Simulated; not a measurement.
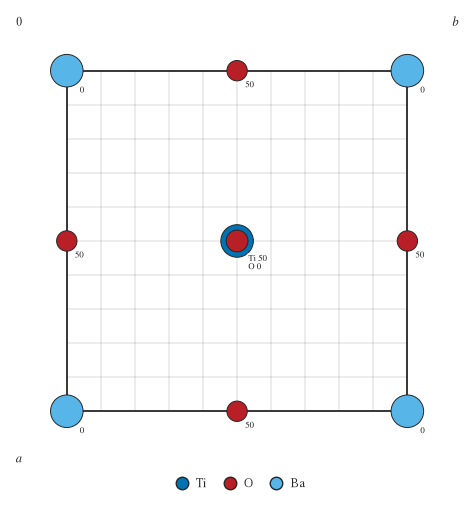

Plan of a unit cell projected along c (a down the page, b across); the numbers are heights in hundredths of c, and atoms on the cell's edges are repeated. The grid marks tenths of a and b. Source: the end point of a relaxation with the program, DFT, PAW plane waves, pbe, spin-orbit; the starting structure was generated, so it need not be a known form of this composition. Geometry calculated from the standardised cell; symmetry tolerance 0.002 Å.

a = 4.019 Å, b = 4.019 Å, c = 4.019 Å, α = 90.00°, β = 90.00°, γ = 90.00°.

### What does the cell contain?

1 Ti, 3 O, 1 Ba: BaTiO3, Z = 1.

### Which space group?

Pm-3m (No. 221), primitive cubic.

### Give the fractional coordinates of all atoms, to two places.

```
atom     x     y     z
  Ti  0.50  0.50  0.50
   O  0.50  0.50  0.00
   O  0.00  0.50  0.50
   O  0.50  0.00  0.50
  Ba  0.00  0.00  0.00
```

The run behind this (5 atoms in its input) needed 3.2 min of wall time on 2 threads (processor not recorded). Command: `dft run input.yaml --threads 2 --pin off --max-ram 2560MiB --backend cpu --events-out ev --progress --plain --runs-dir out`. The program was a development build.
